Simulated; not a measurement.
**Band-structure calculation, with input and output: ZnSe**

System: ZnSe (2 atoms in the cell).
Method: DFT, PBE, PAW with the program's default frozen-core files, scalar-relativistic, no spin polarisation.

It belongs to a series of runs on one base structure; here: PAW files in place of LAPW.

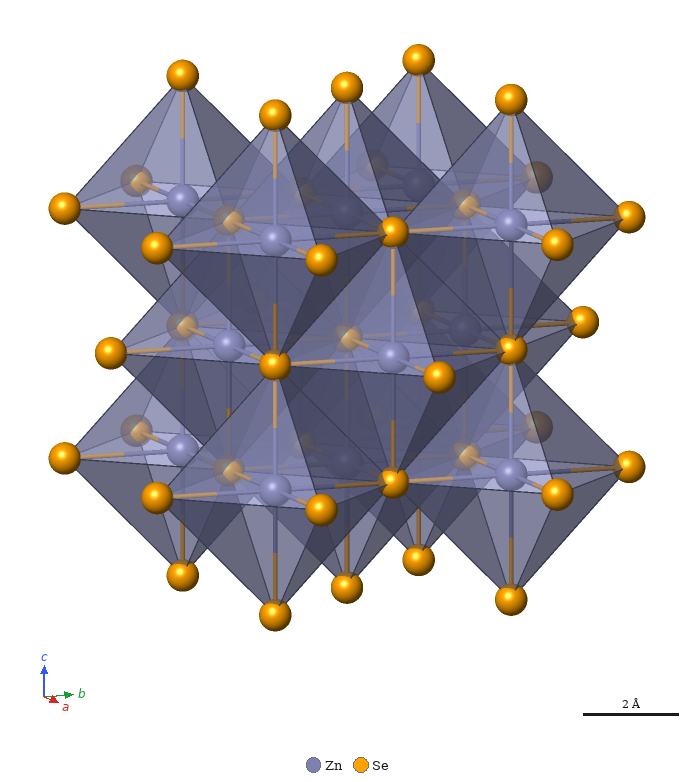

*The input geometry (polyhedral view of the cell 4 times as large as that of the calculation, set on its symmetry axes, seen slightly off an axis; polyhedra are completed across the faces of the cell).*

Results in brief

| quantity | value |
| --- | --- |
| outcome | converged |
| space group (tolerance 0.01 Å) | Fm-3m (225) |
| electrons treated | 28 |
| free energy | −8788.9261 eV |
| Fermi energy | 9.183 eV |
| pressure | 0.05 GPa |
| field gradient V_zz (10²¹ V/m²) | zero at all sites |
| electronic character | metal |
| largest force (length of the vector) | under 0.001 eV/Å |
| hardware | 1 thread of an Arm (aarch64) CPU, shared host |
| wall time | 22 s |
| peak memory | 0.39 GiB |

Input
```yaml
crystal:
  lattice:
    - [0.0, 2.6836173955, 2.6836173955]
    - [2.6836173955, 0.0, 2.6836173955]
    - [2.6836173955, 2.6836173955, 0.0]
  atoms:
    - { symbol: Zn, position: [0.0, 0.0, 0.0] }
    - { symbol: Se, position: [0.5, 0.5, 0.5] }
kpoints:
  mp_grid: { grid: [13, 13, 13] }
  band_path:
    path:
      - [0.0, 0.0, 0.0]
      - [0.5, 0.0, 0.5]
      - [0.625, 0.25, 0.625]
      - [0.375, 0.375, 0.75]
      - [0.0, 0.0, 0.0]
      - [0.5, 0.5, 0.5]
      - [0.5, 0.25, 0.75]
      - [0.5, 0.0, 0.5]
    npoints: 8
scf:
  occupations: { method: fermi_dirac, width: 0.08 }
hamiltonian:
  xc: pbe
  pseudopotentials: { kind: paw }
output:
  forces: true
  stress: true
  eigenvalues: true
  efg: { contact_densities: true }
  populations: true
  bader: true
  dos: { projected: true, de: 0.2, e_range: [-14, 8] }
  write_density: true
  write_potential: true
  elf: true
  volumetric_format: npy
```

Command:
```bash
dft run input.yaml --threads 1 --pin off --max-ram 2048MiB --backend cpu --events-out ev --progress --plain --runs-dir out
```

Log
```
Engine: dft, aarch64-unknown-linux-gnu
Pseudopotentials: kind: paw
Pseudopotential: Zn, paw, valence charge 12, recommended cutoff 420 eV (normal), Zn.paw
Pseudopotential: Se, paw, valence charge 16, recommended cutoff 420 eV (normal), Se.paw
Functional definition: PBE
  parameter kappa = 0.804
  parameter beta = 0.06672455060314922
  exchange = pbe_x(kappa = kappa, mu = beta*pi^2/3)
  correlation = pbe_c(beta = beta)
Crystal: 2 atoms, lattice volume = 38.654 Å³
Basis set: ecut = 420 eV, 749 PW (Γ), exchange–correlation on 54×54×54 points (8 copies of the dense FFT grid, shifted against one another)
Bands: 18, of which v1, the nominal top of the filled ones, is band 14 counted from 1 (13 counted from 0)
Symmetry: 48 space group operations
Space group: Fm-3m (ITA 225), of the structure as read, at distance tolerance 3.4e-5 Å
k-points: 84 of 2197
Non-local potential: Zn, projectors of the file, l = 0: 2, l = 1: 2, l = 2: 3, l = 3: 1
Non-local potential: Se, projectors of the file, l = 0: 2, l = 1: 2, l = 2: 3, l = 3: 1
PAW form: soft (Blöchl's): semilocal exchange-correlation on the pseudo side does not see the compensation charge
PAW one-centre angular grid: Zn, 590 points (default); XC on 64 Gauss nodes
PAW one-centre angular grid: Se, 590 points (default); XC on 64 Gauss nodes
Initial density: superposition of atomic densities (neutral atoms: chi_scale 0, normalization atom), corrected by the library's trained network
Initial wavefunctions: pseudopotential atomic-orbital guess
Functional: x = pbe(κ = 0.804, μ = 0.2195149727645171), c = pbe(β = 0.06672455060314922)
SCF iter   1: F=—  HF=-8788.925952 eV  |F-HF|=—  |Δ(HF+E_count)|=         —  Δρ=9.08e-4  dr2=2.46e-4  ethr=1.77e-3  ⟨swp⟩=5.4  Hψ=7324  notcnv=0
preconditioner: auto → Kerker (q_TF=auto, 2.586 Å⁻¹)  [metal: Δε(μ)=0.044 eV  Ē_g=11.934 eV  σ=0.080 eV  W_gap=0.14  n_scr=14 (ndim 8)  ℏωp=25.3 eV  f_vac=0.004  D(μ)=0.57/eV (n_scr^D=0)]
SCF iter   2: F=—  HF=-8788.926046 eV  |F-HF|=—  |Δ(HF+E_count)|=   9.41e-5  Δρ=5.67e-4  dr2=7.70e-5  ethr=8.77e-7  ⟨swp⟩=2.4  Hψ=3354  notcnv=0
SCF iter   3: F=—  HF=-8788.926058 eV  |F-HF|=—  |Δ(HF+E_count)|=   1.22e-5  Δρ=3.18e-4  dr2=3.78e-5  ethr=2.75e-7  ⟨swp⟩=2.0  Hψ=1997  notcnv=0
SCF iter   4: F=—  HF=-8788.926086 eV  |F-HF|=—  |Δ(HF+E_count)|=   2.76e-5  Δρ=8.92e-5  dr2=2.05e-6  ethr=1.35e-7  ⟨swp⟩=2.0  Hψ=2273  notcnv=0
SCF iter   5: F=—  HF=-8788.926087 eV  |F-HF|=—  |Δ(HF+E_count)|=   1.57e-6  Δρ=4.44e-5  dr2=6.34e-7  ethr=7.31e-9  ⟨swp⟩=2.0  Hψ=2693  notcnv=0
SCF iter   6: F=—  HF=-8788.926088 eV  |F-HF|=—  |Δ(HF+E_count)|=   4.88e-7  Δρ=2.04e-5  dr2=1.75e-7  ethr=2.26e-9  ⟨swp⟩=2.0  Hψ=2272  notcnv=0
SCF iter   7: F=-8788.926088 eV  HF=-8788.926088 eV  |F-HF|=9.24e-9  |Δ(HF+E_count)|=   1.86e-7  Δρ=6.24e-6  dr2=1.36e-8  ethr=3.57e-10  ⟨swp⟩=8.3  Hψ=9987  notcnv=0
SCF 1 converged in 7 iterations: F = -8788.926088 eV  dr2 = 1.36e-8
  greatest PAW one-centre occupation: 1.000 electrons in one spin orbital (limit 2), on the Se atom at site 1 (counted from 0), in its partial waves of l = 2
NSCF: frozen V_eff on 57 k-points
SCF converged after 7 iterations
Free energy (F): -8788.926088 eV
Harris-Foulkes:  -8788.926088 eV  (|F-HF|=9.24e-9)
Internal energy: -8788.914012 eV  (E = F + TS)
E sigma→0 (E₀):  -8788.920050 eV
Entropy (-TS):   -0.012076 eV (-6.038 meV/atom)
Fermi energy:    9.183226 eV
--- Per-component energies (eV) ---
  E_band       = -320.338150
  E_kinetic    = 249.339840
  E_local      = -3851.110180  (includes V_loc(G=0)·N_el)
  E_nonlocal   = 20.298292
  E_hartree    = 1796.158469
  E_xc         = -240.755180
  E_vxc        = -149.374602  (∫ρ·V_xc dr)
  E_paw        = -3741.382106  (= ΣΔE_a)
  E_vpaw       = -181.807925  (= ΣTr[D̂ρ^β])
  E_aug_tail   = -0.000955  (compensation charges beyond the density's cutoff)
  E_ewald      = -3021.462191
  E_smearing   = -0.012076  (= −TS)
  E_closure    = -0.000000  (closes the sum)
  Σ components = -8788.926088   (vs F -8788.926088, Δ=0.00e0)
--- Forces (eV/Å), atoms counted from 1 ---
  atom   1  Zn     0.00000000    -0.00000000    -0.00000000
  atom   2  Se    -0.00000000     0.00000000    -0.00000000
  max |Σ_I F_I| component: 2.42e-30 eV/Å
--- Stress (GPa, compression-positive) ---
        0.047593      -0.000000      -0.000000
        0.000000       0.047593      -0.000000
       -0.000000      -0.000000       0.047593
  P = ⅓ Tr σ = 0.0476 GPa (0.476 kbar)
--- PAW observables at the nuclei: V_zz in 10²¹ V/m², potentials from the cell's mean, atoms counted from 1 ---
  atom   1  Zn V_zz =    -0.000000   η = 0.0000   by run symmetry: forbidden
            electrostatic potential = -3944.176919 V   contact ρ = 166602.998285 e/Å³
  atom   2  Se V_zz =    +0.000000   η = 0.0000   by run symmetry: forbidden
            electrostatic potential = -4711.993414 V   contact ρ = 262883.683651 e/Å³
--- Band table (eV; the first three rows and the last of 84) ---
  k-point 0: bands = ["-37.8685", "-37.8685", "-37.8654", "-37.8654", "-37.8654", "-4.6070", "2.6121", "2.6121", "2.6309", "2.6309", "2.6309", "8.7169", "8.7169", "8.7169", "9.8889", "17.7896", "17.7896", "17.7896"]
  k-point 1: bands = ["-37.8685", "-37.8685", "-37.8653", "-37.8653", "-37.8653", "-4.5479", "2.5995", "2.5995", "2.6255", "2.6358", "2.6358", "7.8732", "8.7305", "8.7305", "10.6704", "17.2310", "17.7080", "17.7080"]
  k-point 2: bands = ["-37.8685", "-37.8685", "-37.8653", "-37.8653", "-37.8653", "-4.3761", "2.5616", "2.5616", "2.6063", "2.6524", "2.6524", "6.6552", "8.7715", "8.7715", "11.6659", "16.4450", "16.8980", "16.8980"]
  k-point 83: bands = ["-37.8686", "-37.8683", "-37.8651", "-37.8650", "-37.8645", "-2.9765", "2.4597", "2.5792", "2.5955", "2.7749", "2.9537", "4.9313", "5.5328", "5.8634", "12.0980", "15.0768", "16.9157", "17.7618"]
--- Löwdin populations: 2 sites ---
  site symbol       q [e]
     0     Zn     10.8138
     1     Se     16.9967
  spilling = 0.006771 (of n_electrons = 28.000000)
--- Bader charges: 2 sites ---
  site symbol  charge [e]  shift [e]
     0     Zn      0.7772     0.0033
     1     Se     -0.7772     0.0033
  estimated error of the sums over rays = 3.9e-4 e
```

File populations.tsv
```
# site	symbol	l	j	q
# orbitals = lowdin
# n_electrons = 28.000000
# spilling = 0.006771
0	Zn	0_4S	-	0.833302
0	Zn	2_3D	-	9.980463
1	Se	0_4S	-	1.929186
1	Se	1_4P	-	5.067567
1	Se	2_3D	-	9.999897
```

File v_z.tsv
```
# z_ang	v_es[eV]	v_tot[eV]
# format = dft-planar-average/11
# xc	pbe
# density_cutoff_ev	1680
# datasets	Zn=:simpson_from_first_knot:soft	Se=:simpson_from_first_knot:soft
# lattice	0.000000000	2.683617395	2.683617395
# lattice	2.683617395	0.000000000	2.683617395
# lattice	2.683617395	2.683617395	0.000000000
# sites	2
# site	30	0.000000000	0.000000000	0.000000000
# site	34	2.683617395	2.683617395	2.683617395
0.000000	4.008914e0	-6.638431e0
0.140563	4.144942e0	-6.465878e0
0.281127	4.538006e0	-5.964056e0
0.421690	5.123057e0	-5.209334e0
0.562253	5.788883e0	-4.339060e0
0.702816	6.341107e0	-3.598398e0
0.843380	6.628104e0	-3.218353e0
0.983943	6.719640e0	-3.170067e0
1.124506	6.731336e0	-3.300649e0
1.265069	6.680593e0	-3.553364e0
1.405633	6.635220e0	-3.849135e0
1.546196	6.654955e0	-4.086212e0
1.686759	6.686463e0	-4.253719e0
1.827322	6.704947e0	-4.340148e0
1.967886	6.704947e0	-4.340148e0
2.108449	6.686463e0	-4.253719e0
2.249012	6.654955e0	-4.086212e0
2.389575	6.635220e0	-3.849135e0
2.530139	6.680593e0	-3.553364e0
2.670702	6.731336e0	-3.300649e0
2.811265	6.719640e0	-3.170067e0
2.951829	6.628104e0	-3.218353e0
3.092392	6.341107e0	-3.598398e0
3.232955	5.788883e0	-4.339060e0
3.373518	5.123057e0	-5.209334e0
3.514082	4.538006e0	-5.964056e0
3.654645	4.144942e0	-6.465878e0
```

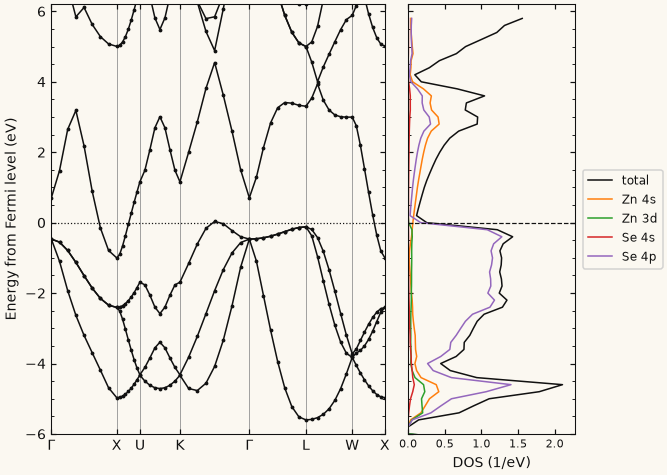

*Band structure along Γ–X–U–K–Γ–L–W–X and density of states (projected on Löwdin-orthogonalised atomic shells), with energies from the Fermi level.*

Bands cross the Fermi level: a metal at this level of theory.

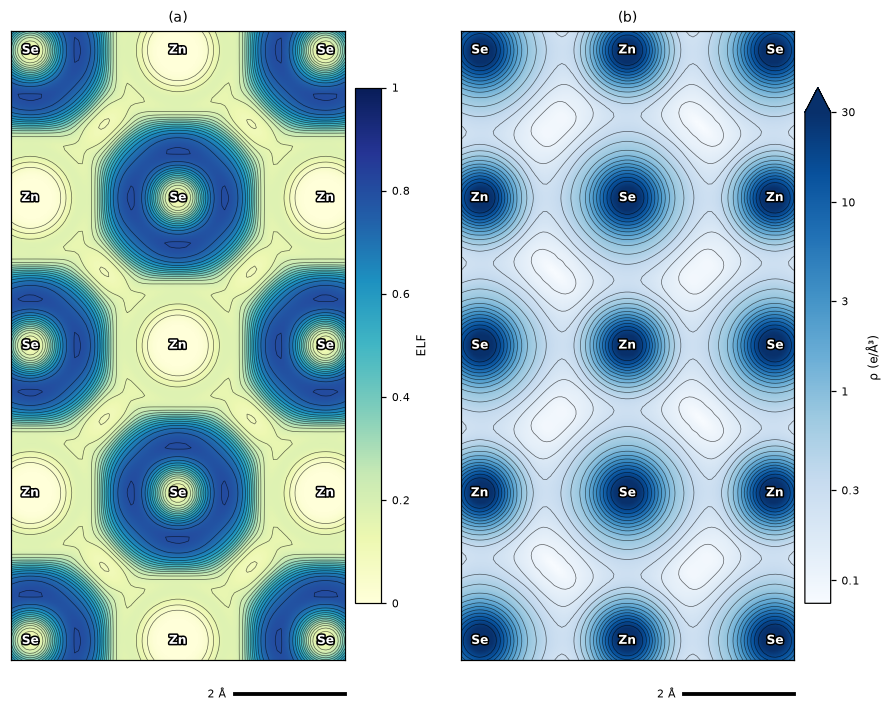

*(a) ELF; (b) valence pseudo-density on the (010) plane of the conventional cell.*

Atoms in the plane: Zn and Se. Zn–Se (2.68 Å): the density is about 0.3 e/Å³ at the midpoint; the ELF peaks at about 0.80 in the valence shell of Se, 0.8 Å from its nucleus, and drops to about 0.15 between the two atoms (a polar contact without a shared pair, in a metal). Away from the nuclei the density in this plane falls to 0.08 e/Å³ at its lowest. In a PAW calculation such maps are meaningful between the atoms, not at the nuclei.

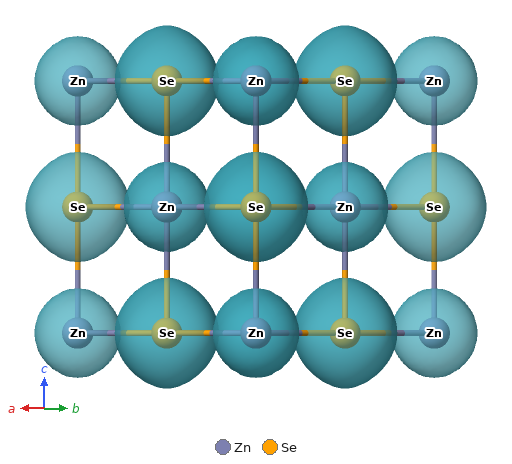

*Isosurface of the valence pseudo-density at 0.4 e/Å³ (cyan), seen along [110]. Sticks mark near contacts. The outline is the cell set on symmetry axes.*

At this value the density breaks into separate islands; it holds about 85 % of the electrons treated as valence. It is pinched off along the Zn–Se (2.68 Å) contacts. On the grid the lowest density along these lines, outside the cores, is 0.27 e/Å³ (Zn–Se, 2.68 Å).
